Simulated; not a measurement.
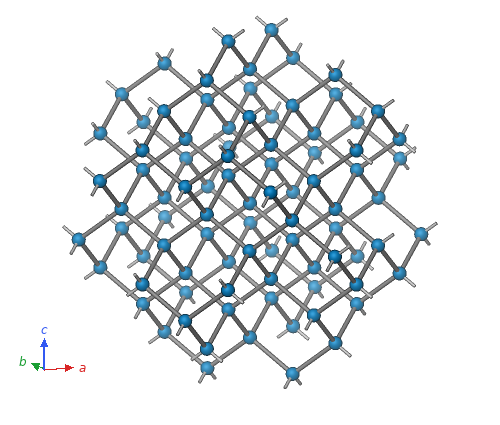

A cut-out of a periodic net derived from a crystal structure. Nodes are coloured by topological kind. Edges to nodes outside the piece are drawn as stubs.

**What net is this?**

A uninodal 4-connected, three-periodic net. It is the dia net, known from diamond, zinc blende and cristobalite.

**Give point symbol and coordination sequence.**

6⁶, sequence 4, 12, 24, 42, 64.

Origin of the net. AlP (space group F-43m, No. 216): the input geometry of an electronic-structure calculation (not necessarily at equilibrium); the starting structure was generated, so it need not be a known form of this composition. Bonds are taken as Al–P below 2.7 Å; no other contact counts. The graph is simplified in the usual way: terminal and isolated atoms are pruned, two-connected atoms become edges. Al and P are 4-connected nodes.

Time and hardware: the r2SCAN single point behind this (2 atoms in its input) needed 4.6 s on 4 threads (processor not recorded). The program was a development build.
